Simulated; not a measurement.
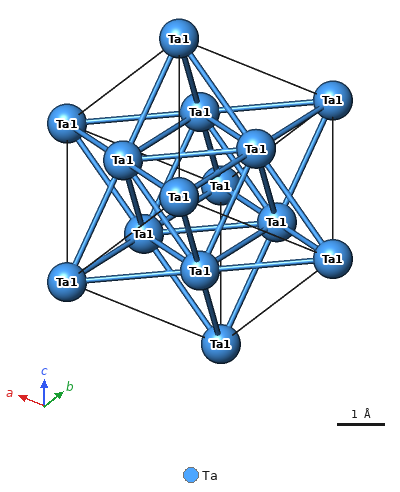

Fig. 1: The starting structure (ball-and-stick view of the cell 4 times as large as that of the calculation, set on its symmetry axes, seen at an oblique angle; atoms are numbered from 1 in the order of the input). An atom can appear more than once, as a periodic image.

## Run report: Ta, geometry relaxation

Ta (Fm-3m, 1 atom in the cell), computed with DFT, LDA, PAW with the program's default frozen-core files, scalar-relativistic, no spin polarisation.

The structure was built on a prototype by a generator; it need not be a known phase. It belongs to a series of runs on one base structure; here: cell relaxed at zero pressure. Figures and captions count atoms from 1; the log counts them from 0 in places.

## Input file
```yaml
crystal:
  lattice:
    - [0.0, 2.0507433354, 2.0507433354]
    - [2.0507433354, 0.0, 2.0507433354]
    - [2.0507433354, 2.0507433354, 0.0]
  atoms:
    - { symbol: Ta, position: [0.0, 0.0, 0.0] }
kpoints:
  mp_grid: { grid: [17, 17, 17] }
scf:
  occupations: { method: fermi_dirac, width: 0.08 }
hamiltonian:
  xc: lda
  pseudopotentials: { kind: paw }
output:
  forces: true
  stress: true
  write_density: true
  write_potential: true
  elf: true
  volumetric_format: npy
relax:
  f_tol: 0.005
  max_steps: 40
  cell: {}
```

Run on 1 thread of Arm Neoverse V1, 24 GiB of memory available, shared host.

Run as:
```bash
dft run input.yaml --threads 1 --pin off --max-ram 3584MiB --backend cpu --events-out ev --progress --plain --runs-dir out
```

## Log
```
Engine: dft, aarch64-unknown-linux-gnu
Pseudopotentials: kind: paw
Pseudopotential: Ta, paw, valence charge 13, recommended cutoff 420 eV (normal), Ta.paw
Functional definition: SPW92
  exchange = slater_x
  correlation = pw_c
Crystal: 1 atoms, lattice volume = 17.249 Å³
Basis set: ecut = 420 eV, 331 PW (Γ)
Bands: 11, of which v1, the nominal top of the filled ones, is band 7 counted from 1 (6 counted from 0)
Symmetry: 48 space group operations
Space group: Fm-3m (ITA 225), of the structure as read, at distance tolerance 2.6e-5 Å
k-points: 165 of 4913
Non-local potential: Ta, projectors of the file, l = 0: 3, l = 1: 2, l = 2: 2, l = 3: 1
PAW form: soft (Blöchl's): semilocal exchange-correlation on the pseudo side does not see the compensation charge
PAW frozen core: Ta, regenerated for the run's functional, and the local potential with it (the file was generated under x = pbe(κ = 0.804, μ = 0.2195149727645171), c = pbe(β = 0.06672455060314922))
PAW one-centre angular grid: Ta, 590 points (default); XC on 64 Gauss nodes
Initial density: superposition of atomic densities (neutral atoms: chi_scale 0, normalization atom), corrected by the library's trained network
Initial wavefunctions: pseudopotential atomic-orbital guess
Functional: x = slater, c = lda
SCF iter   1: F=—  HF=-9682.325063 eV  |F-HF|=—  |Δ(HF+E_count)|=         —  Δρ=4.66e-3  dr2=2.95e-3  ethr=1.77e-3  ⟨swp⟩=5.3  Hψ=10286  notcnv=0
preconditioner: auto → none  [metal: Δε(μ)=0.019 eV  Ē_g=8.463 eV  σ=0.080 eV  W_gap=0.06  n_scr=0 (ndim 8)  ℏωp=20.0 eV  f_vac=0.000  D(μ)=1.14/eV (n_scr^D=14)]
SCF iter   2: F=—  HF=-9682.324070 eV  |F-HF|=—  |Δ(HF+E_count)|=   9.93e-4  Δρ=1.95e-3  dr2=2.93e-4  ethr=2.27e-5  ⟨swp⟩=1.6  Hψ=3406  notcnv=0
SCF iter   3: F=—  HF=-9682.324077 eV  |F-HF|=—  |Δ(HF+E_count)|=   6.36e-6  Δρ=4.70e-4  dr2=1.10e-5  ethr=2.25e-6  ⟨swp⟩=1.6  Hψ=1923  notcnv=0
SCF iter   4: F=—  HF=-9682.324079 eV  |F-HF|=—  |Δ(HF+E_count)|=   2.38e-6  Δρ=2.77e-5  dr2=4.02e-8  ethr=8.47e-8  ⟨swp⟩=1.1  Hψ=1840  notcnv=0
iter 5 did not close the SCF: its close was put off for the readings that it lacked (scf_convergence_deferred on its scf_iter line)
SCF iter   5: F=-9682.324079 eV  HF=-9682.324079 eV  |F-HF|=5.91e-10  |Δ(HF+E_count)|=   1.97e-8  Δρ=2.54e-6  dr2=7.66e-10  ethr=3.09e-10  ⟨swp⟩=2.2  Hψ=2355  notcnv=0
SCF iter   6: F=-9682.324079 eV  HF=-9682.324079 eV  |F-HF|=7.28e-12  |Δ(HF+E_count)|=  3.18e-10  Δρ=3.30e-7  dr2=6.86e-12  ethr=5.90e-12  ⟨swp⟩=4.5  Hψ=8601  notcnv=0
SCF 1 converged in 6 iterations: F = -9682.324079 eV  dr2 = 6.86e-12
  greatest PAW one-centre occupation: 1.000 electrons in one spin orbital (limit 2), on the Ta atom at site 0 (counted from 0), in its partial waves of l = 0
relax step   1: F+E_penalty+E_count = -9682.32407895 eV  Δ(F+E_penalty+E_count) = +0.000e0 eV  max|allowed force component| = 0.000e0 eV/Å  Δτ_max = 0.0000 Å  P = +6.498 GPa  Ω = 17.249 Å³  (6 SCF iters, accepted)
Crystal: 1 atoms, lattice volume = 19.266 Å³
Basis set: ecut = 420 eV, 339 PW (Γ)
Initial density: handed on by an earlier stage of this run
Initial wavefunctions: those handed on with the density
iter 1 solved again at ethr=1.39e-5 eV; its pass at ethr=3.10e-3 eV (dr2=1.80e-3 eV) is discarded
SCF iter   1: F=—  HF=-9682.258489 eV  |F-HF|=—  |Δ(HF+E_count)|=         —  Δρ=3.25e-3  dr2=1.47e-3  ethr=1.39e-5  ⟨swp⟩=1.8  Hψ=14154  notcnv=0
preconditioner: auto → none  [metal: Δε(μ)=0.019 eV  Ē_g=7.590 eV  σ=0.080 eV  W_gap=0.06  n_scr=0 (ndim 8)  ℏωp=18.9 eV  f_vac=0.000  D(μ)=1.24/eV (n_scr^D=14)]
SCF iter   2: F=—  HF=-9682.258668 eV  |F-HF|=—  |Δ(HF+E_count)|=   1.79e-4  Δρ=1.21e-3  dr2=1.10e-4  ethr=1.13e-5  ⟨swp⟩=2.9  Hψ=2666  notcnv=0
SCF iter   3: F=—  HF=-9682.258889 eV  |F-HF|=—  |Δ(HF+E_count)|=   2.21e-4  Δρ=2.91e-4  dr2=5.06e-6  ethr=8.43e-7  ⟨swp⟩=2.2  Hψ=2120  notcnv=0
SCF iter   4: F=—  HF=-9682.258908 eV  |F-HF|=—  |Δ(HF+E_count)|=   1.86e-5  Δρ=8.56e-6  dr2=9.24e-9  ethr=7.69e-10  ⟨swp⟩=6.5  Hψ=10074  notcnv=0
SCF iter   5: F=-9682.258908 eV  HF=-9682.258908 eV  |F-HF|=7.09e-11  |Δ(HF+E_count)|=   1.45e-9  Δρ=1.02e-6  dr2=1.36e-10  ethr=7.10e-11  ⟨swp⟩=4.8  Hψ=8608  notcnv=0
SCF 2 converged in 5 iterations: F = -9682.258908 eV  dr2 = 1.36e-10
relax step   2: F+E_penalty+E_count = -9682.25890795 eV  Δ(F+E_penalty+E_count) = +6.517e-2 eV  max|allowed force component| = 0.000e0 eV/Å  Δτ_max = 0.0000 Å  P = -14.867 GPa  Ω = 19.266 Å³  energy of the carried Pulay correction = -5.409e-4 eV  (5 SCF iters, dr2 threshold 1.00e-7 eV, rejected (line search))
Crystal: 1 atoms, lattice volume = 17.816 Å³
iter 1 solved again at ethr=4.54e-6 eV; its pass at ethr=3.10e-3 eV (dr2=5.90e-4 eV) is discarded
SCF iter   1: F=—  HF=-9682.333617 eV  |F-HF|=—  |Δ(HF+E_count)|=         —  Δρ=2.27e-3  dr2=5.97e-4  ethr=4.54e-6  ⟨swp⟩=1.5  Hψ=13948  notcnv=0
preconditioner: auto → none  [metal: Δε(μ)=0.020 eV  Ē_g=8.199 eV  σ=0.080 eV  W_gap=0.06  n_scr=0 (ndim 8)  ℏωp=19.7 eV  f_vac=0.000  D(μ)=1.16/eV (n_scr^D=14)]
SCF iter   2: F=—  HF=-9682.333750 eV  |F-HF|=—  |Δ(HF+E_count)|=   1.34e-4  Δρ=8.70e-4  dr2=5.02e-5  ethr=4.54e-6  ⟨swp⟩=2.7  Hψ=2560  notcnv=0
SCF iter   3: F=—  HF=-9682.333857 eV  |F-HF|=—  |Δ(HF+E_count)|=   1.07e-4  Δρ=1.87e-4  dr2=1.85e-6  ethr=3.86e-7  ⟨swp⟩=2.2  Hψ=2157  notcnv=0
SCF iter   4: F=—  HF=-9682.333864 eV  |F-HF|=—  |Δ(HF+E_count)|=   6.81e-6  Δρ=5.96e-6  dr2=3.74e-9  ethr=1.42e-8  ⟨swp⟩=2.4  Hψ=2924  notcnv=0
SCF iter   5: F=—  HF=-9682.333864 eV  |F-HF|=—  |Δ(HF+E_count)|=  9.82e-11  Δρ=6.65e-7  dr2=4.80e-11  ethr=2.88e-11  ⟨swp⟩=2.6  Hψ=2946  notcnv=0
SCF iter   6: F=-9682.333864 eV  HF=-9682.333864 eV  |F-HF|=3.64e-12  |Δ(HF+E_count)|=  1.82e-11  Δρ=6.56e-8  dr2=2.27e-13  ethr=1.00e-12  ⟨swp⟩=5.6  Hψ=6654  notcnv=0
SCF 3 converged in 6 iterations: F = -9682.333864 eV  dr2 = 2.27e-13
relax step   3: F+E_penalty+E_count = -9682.33386399 eV  Δ(F+E_penalty+E_count) = -9.785e-3 eV  max|allowed force component| = 0.000e0 eV/Å  Δτ_max = 0.0000 Å  P = -0.702 GPa  Ω = 17.816 Å³  energy of the carried Pulay correction = -1.584e-4 eV  (6 SCF iters, accepted)
Crystal: 1 atoms, lattice volume = 17.759 Å³
iter 1 solved again at ethr=1.87e-8 eV; its pass at ethr=3.10e-3 eV (dr2=2.44e-6 eV) is discarded
SCF iter   1: F=—  HF=-9682.334009 eV  |F-HF|=—  |Δ(HF+E_count)|=         —  Δρ=9.42e-5  dr2=1.11e-6  ethr=1.87e-8  ⟨swp⟩=2.5  Hψ=12489  notcnv=0
preconditioner: auto → none  [metal: Δε(μ)=0.011 eV  Ē_g=8.233 eV  σ=0.080 eV  W_gap=0.03  n_scr=0 (ndim 8)  ℏωp=19.7 eV  f_vac=0.000  D(μ)=1.16/eV (n_scr^D=14)]
SCF iter   2: F=-9682.334009 eV  HF=-9682.334009 eV  |F-HF|=2.01e-7  |Δ(HF+E_count)|=   2.15e-7  Δρ=3.56e-5  dr2=8.86e-8  ethr=7.69e-10  ⟨swp⟩=6.1  Hψ=10098  notcnv=0
SCF 4 converged in 2 iterations: F = -9682.334009 eV  dr2 = 8.86e-8
relax step   4: F+E_penalty+E_count = -9682.33400944 eV  Δ(F+E_penalty+E_count) = -1.455e-4 eV  max|allowed force component| = 0.000e0 eV/Å  Δτ_max = 0.0000 Å  P = -0.026 GPa  Ω = 17.759 Å³  energy of the carried Pulay correction = -1.427e-4 eV  (2 SCF iters, dr2 threshold 1.00e-7 eV, accepted)
Initial wavefunctions: pseudopotential atomic-orbital guess (no wavefunctions were taken with the density)
iter 1 solved again at ethr=7.61e-8 eV; its pass at ethr=3.10e-3 eV (dr2=9.89e-6 eV) is discarded
SCF iter   1: F=—  HF=-9682.334169 eV  |F-HF|=—  |Δ(HF+E_count)|=         —  Δρ=6.72e-5  dr2=1.45e-7  ethr=7.61e-8  ⟨swp⟩=3.0  Hψ=14902  notcnv=0
preconditioner: auto → none  [metal: Δε(μ)=0.011 eV  Ē_g=8.234 eV  σ=0.080 eV  W_gap=0.03  n_scr=0 (ndim 8)  ℏωp=19.7 eV  f_vac=0.000  D(μ)=1.16/eV (n_scr^D=14)]
SCF iter   2: F=—  HF=-9682.334169 eV  |F-HF|=—  |Δ(HF+E_count)|=   7.98e-8  Δρ=3.25e-5  dr2=2.89e-8  ethr=1.11e-9  ⟨swp⟩=2.1  Hψ=2451  notcnv=0
SCF iter   3: F=—  HF=-9682.334169 eV  |F-HF|=—  |Δ(HF+E_count)|=   6.58e-8  Δρ=2.32e-6  dr2=5.08e-10  ethr=2.23e-10  ⟨swp⟩=2.0  Hψ=2874  notcnv=0
SCF iter   4: F=-9682.334169 eV  HF=-9682.334169 eV  |F-HF|=1.82e-12  |Δ(HF+E_count)|=  1.11e-10  Δρ=2.73e-7  dr2=4.83e-12  ethr=1.00e-12  ⟨swp⟩=4.4  Hψ=8630  notcnv=0
SCF 5 converged in 4 iterations: F = -9682.334169 eV  dr2 = 4.83e-12
relax step   5: F+E_penalty+E_count = -9682.33416874 eV  Δ(F+E_penalty+E_count) = -1.593e-4 eV  max|allowed force component| = 0.000e0 eV/Å  Δτ_max = 0.0000 Å  P = -0.015 GPa  Ω = 17.759 Å³  stress off target by 1.46e-2 GPa  SCF on the basis re-selected at this cell (its energy is not comparable with the rows above)  (4 SCF iters)
```

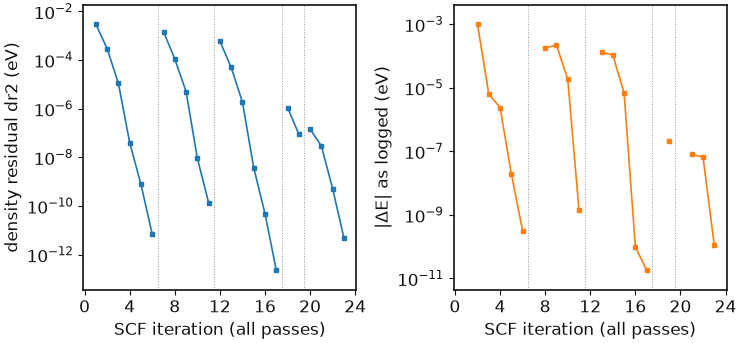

Fig. 2: Convergence of the self-consistent field: density residual dr2 and size of the energy change against the SCF iteration. The dotted lines part the SCF passes of the relaxation: geometry steps, rejected trials and re-solves on a re-selected basis. The 5 passes take 2 to 6 iterations each, 23 in all.

```
basis re-selected at this cell: Δ(F+E_penalty+E_count) = -1.593e-4 eV, ΔP = +0.011 GPa vs the last step (what re-selecting the basis moved, of the pressure what is left beyond the Pulay correction that the steps carried, after the strain that the cell walked since its last selection, with what the two solves' SCF thresholds leave and, on support functions, any second-order correction that the steps lacked; it is no measure of the basis error at this ecutwfc). This SCF's stress stands 1.46e-2 GPa from its target on what of the cell is left free (relax.cell.stress_tol is 5.00e-2 GPa) and its largest allowed force component is 0.00e0 eV/Å (relax.f_tol is 5.00e-3 eV/Å): within both
SCF converged after 4 iterations
Free energy (F): -9682.334169 eV
Harris-Foulkes:  -9682.334169 eV  (|F-HF|=1.82e-12)
Internal energy: -9682.309590 eV  (E = F + TS)
E sigma→0 (E₀):  -9682.321880 eV
Entropy (-TS):   -0.024578 eV (-24.578 meV/atom)
Fermi energy:    18.986955 eV
--- Per-component energies (eV) ---
  E_band       = -103.446699
  E_kinetic    = 367.054098
  E_local      = -545.703142  (includes V_loc(G=0)·N_el)
  E_nonlocal   = 20.556457
  E_hartree    = 188.474626
  E_xc         = -217.039339
  E_vxc        = -204.328934  (∫ρ·V_xc dr)
  E_paw        = -8148.895728  (= ΣΔE_a)
  E_vpaw       = -117.974569  (= ΣTr[D̂ρ^β])
  E_aug_tail   = 0.000149  (compensation charges beyond the density's cutoff)
  E_ewald      = -1347.015613
  E_core_change = 0.258903  (= ΣΔE_core)
  E_smearing   = -0.024578  (= −TS)
  E_closure    = -0.000000  (closes the sum)
  Σ components = -9682.334169   (vs F -9682.334169, Δ=0.00e0)
--- Forces (eV/Å), atoms counted from 1 ---
  atom   1  Ta    -0.00000000    -0.00000000    -0.00000000
  max |Σ_I F_I| component: 9.86e-32 eV/Å
--- Stress (GPa, compression-positive) ---
       -0.014557      -0.000000      -0.000000
       -0.000000      -0.014557       0.000000
       -0.000000       0.000000      -0.014557
  P = ⅓ Tr σ = -0.0146 GPa (-0.146 kbar)
--- Band table (eV; the first three rows and the last of 165) ---
  k-point 0: bands = ["-48.4461", "-14.3729", "-14.3729", "-14.3729", "10.6687", "19.3541", "19.3541", "19.3541", "22.5476", "22.5476", "31.3749"]
  k-point 1: bands = ["-48.4423", "-14.4180", "-14.3785", "-14.3785", "10.8176", "19.2265", "19.4257", "19.4257", "22.4750", "22.4750", "31.6822"]
  k-point 2: bands = ["-48.4313", "-14.5456", "-14.3945", "-14.3945", "11.2462", "18.9033", "19.6083", "19.6083", "22.3173", "22.3173", "32.4778"]
  k-point 164: bands = ["-48.2944", "-15.2200", "-15.1434", "-14.8251", "16.0269", "17.5221", "17.9663", "21.1058", "25.7200", "28.7691", "30.2370"]
--- Relaxed structure (4 steps of the walk, 3 accepted, 1 SCFs on fresh bases) ---
  F+E_penalty+E_count = -9682.33416874 eV   max|allowed force component| = 0.000e0 eV/Å   (the final SCF, on the basis selected at the relaxed cell)
  cell:  # Å, volume = 17.7593 Å³
    - [3.10499233254575e-35, 2.070771402836983, 2.070771402836983]
    - [2.070771402836983, 6.289599853105494e-35, 2.070771402836983]
    - [2.070771402836983, 2.070771402836983, 3.025377144531756e-35]
  atoms:
    - { symbol: Ta, position: [0.0, 0.0, 0.0] }
```

## File rho_z.tsv
```
# z_ang	rho[e/angstrom^3]
# format = dft-planar-average/11
# lattice	0.000000000	2.070771403	2.070771403
# lattice	2.070771403	0.000000000	2.070771403
# lattice	2.070771403	2.070771403	0.000000000
# sites	1
# site	73	0.000000000	0.000000000	0.000000000
0.000000	1.283618e0
0.146426	1.263114e0
0.292851	1.193481e0
0.439277	1.063017e0
0.585703	8.804197e-1
0.732128	6.802271e-1
0.878554	5.036402e-1
1.024980	3.779520e-1
1.171405	3.070104e-1
1.317831	2.757388e-1
1.464257	2.673779e-1
1.610682	2.757388e-1
1.757108	3.070104e-1
1.903533	3.779520e-1
2.049959	5.036402e-1
2.196385	6.802271e-1
2.342810	8.804197e-1
2.489236	1.063017e0
2.635662	1.193481e0
2.782087	1.263114e0
```

## File v_z.tsv
```
# z_ang	v_es[eV]	v_tot[eV]
# format = dft-planar-average/11
# xc	lda
# density_cutoff_ev	1680
# datasets	Ta=:simpson_from_first_knot:soft:shift=-2157381
# lattice	0.000000000	2.070771403	2.070771403
# lattice	2.070771403	0.000000000	2.070771403
# lattice	2.070771403	2.070771403	0.000000000
# sites	1
# site	73	0.000000000	0.000000000	0.000000000
0.000000	-1.672621e0	-1.744284e1
0.146426	-1.083500e0	-1.673191e1
0.292851	5.918756e-1	-1.468857e1
0.439277	3.093965e0	-1.158288e1
0.585703	6.056413e0	-7.833269e0
0.732128	9.100745e0	-3.915767e0
0.878554	1.193446e1	-2.425355e-1
1.024980	1.437518e1	2.899503e0
1.171405	1.628042e1	5.307484e0
1.317831	1.747738e1	6.795837e0
1.464257	1.787059e1	7.282926e0
1.610682	1.747738e1	6.795837e0
1.757108	1.628042e1	5.307484e0
1.903533	1.437518e1	2.899503e0
2.049959	1.193446e1	-2.425355e-1
2.196385	9.100745e0	-3.915767e0
2.342810	6.056413e0	-7.833269e0
2.489236	3.093965e0	-1.158288e1
2.635662	5.918756e-1	-1.468857e1
2.782087	-1.083500e0	-1.673191e1
```

## Trajectory as extended XYZ (Å, eV, eV/Å), 5 frames, from step=1 to step=5
```
1
Lattice="0.0000 2.0507 2.0507 2.0507 0.0000 2.0507 2.0507 2.0507 0.0000" Properties=species:S:1:pos:R:3:forces:R:3 step=1 energy=-9682.32408 pressure_GPa=6.50
Ta    0.0000    0.0000    0.0000    0.0000   0.0000   0.0000
1
Lattice="0.0000 2.1278 2.1278 2.1278 0.0000 2.1278 2.1278 2.1278 0.0000" Properties=species:S:1:pos:R:3:forces:R:3 step=2 energy=-9682.25891 pressure_GPa=-14.87 accepted=F
Ta    0.0000    0.0000    0.0000    0.0000   0.0000   0.0000
1
Lattice="0.0000 2.0730 2.0730 2.0730 0.0000 2.0730 2.0730 2.0730 0.0000" Properties=species:S:1:pos:R:3:forces:R:3 step=3 energy=-9682.33386 pressure_GPa=-0.70
Ta    0.0000    0.0000    0.0000    0.0000   0.0000   0.0000
1
Lattice="0.0000 2.0708 2.0708 2.0708 0.0000 2.0708 2.0708 2.0708 0.0000" Properties=species:S:1:pos:R:3:forces:R:3 step=4 energy=-9682.33401 pressure_GPa=-0.03
Ta    0.0000    0.0000    0.0000    0.0000   0.0000   0.0000
1
Lattice="0.0000 2.0708 2.0708 2.0708 0.0000 2.0708 2.0708 2.0708 0.0000" Properties=species:S:1:pos:R:3:forces:R:3 step=5 energy=-9682.33417 pressure_GPa=-0.01
Ta    0.0000    0.0000    0.0000    0.0000   0.0000   0.0000
```

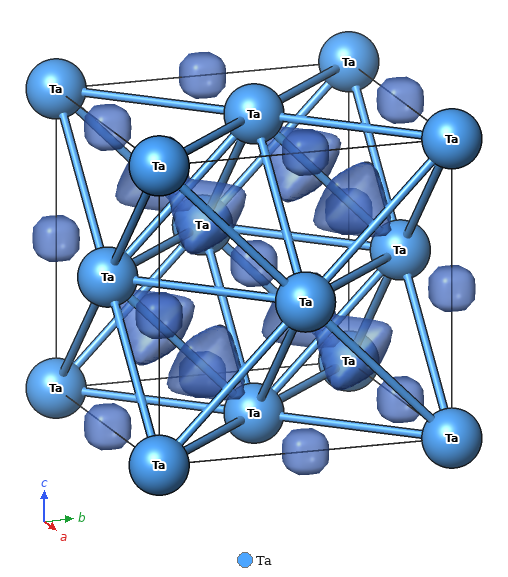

Fig. 3: Isosurface of the ELF at 0.5 (blue), seen slightly off an axis. Only the valence region is drawn (cores and ρ < 0.01 e/Å³ removed). Sticks mark near contacts. The outline is the cell set on symmetry axes. Along the contacts the grid gives the following. Ta–Ta (2.93 Å): the ELF is about 0.30 at the midpoint; no shared electron pair. Core electrons are frozen (PAW), so the fields are smoothed inside the atomic spheres.

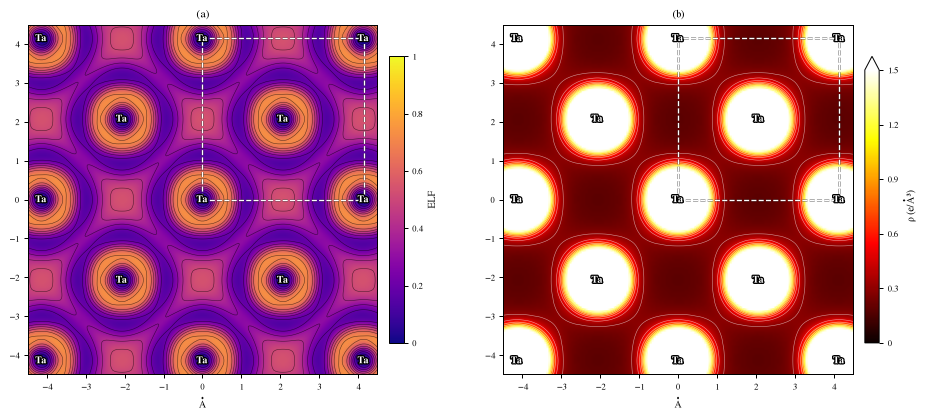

Fig. 4: (a) ELF; (b) valence charge density (pseudo) on the (100) plane of the conventional cell. Ta–Ta (2.93 Å): the density is about 0.29 e/Å³ at the midpoint; the ELF is about 0.30 at the midpoint (no shared electron pair). Away from the nuclei the density in this plane falls to 0.19 e/Å³ at its lowest. 5. The strong features right at Ta lie inside the PAW spheres (semicore, d or f shells) and say nothing about bonding.

## Summary

| quantity | value |
| --- | --- |
| outcome | converged |
| space group (tolerance 0.01 Å) | Fm-3m (225) |
| electrons treated | 13 |
| free energy | −9682.3342 eV |
| Fermi energy | 18.987 eV |
| pressure | −0.01 GPa |
| final volume | 17.76 Å³ |
| largest force (length of the vector) at the end | under 0.001 eV/Å |
| final cell | a = 2.929 Å, b = 2.929 Å, c = 2.929 Å, α = 60.00°, β = 60.00°, γ = 60.00° |
| wall time | 8.8 s |
| peak memory | 0.3 GiB |

## Remarks

Spin–orbit coupling is left out, which matters for Ta.
